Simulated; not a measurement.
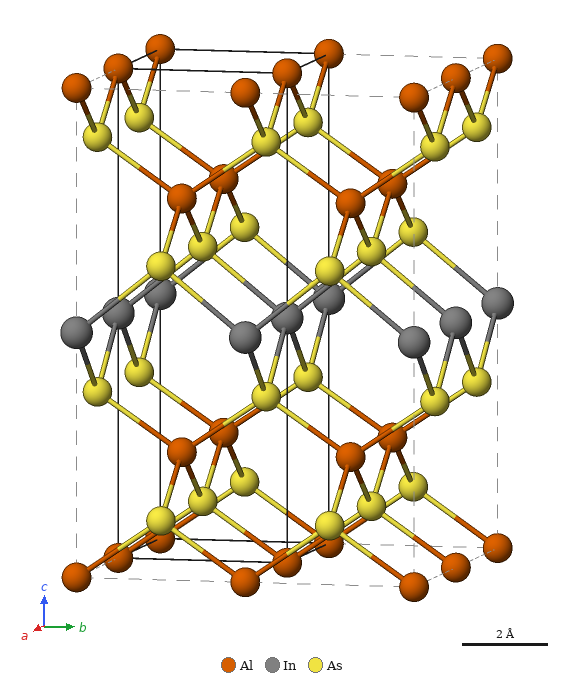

Structure drawing (ball-and-stick), viewed slightly off an axis. Solid lines give the conventional unit cell, repeated here 2×2×1 times.

Al3InAs4, space group P-4m2 (No. 115), a = 4.13 Å, b = 4.13 Å, c = 11.69 Å, α = 90.00°, β = 90.00°, γ = 90.00°.

Computational set-up: DFT PBE, scalar-relativistic, plane waves, PAW, an energy cutoff of 420 eV, k-grid 8×8×4, Gaussian smearing of 0.02 eV, no spin polarisation.

Classify it as metallic or gapped, with the value.

A semiconductor at this level, with a gap of 1.03 eV on the k-mesh (the true edges may lie between mesh points, so the gap can be somewhat smaller).

Provenance: a structure type filled with these elements by a generator (whether the compound takes this form wasn't checked). A relaxation with the program, DFT PBE, scalar-relativistic, plane waves, PAW gave the geometry drawn.

The PBE cell relaxation behind this (8 atoms in its input) took 2.6 min of wall time on one thread of Intel Xeon Platinum 8259CL (Skylake/Cascade Lake), with a peak memory of 0.68 GiB. The host was shared, so the time is rough. The program was a development build.
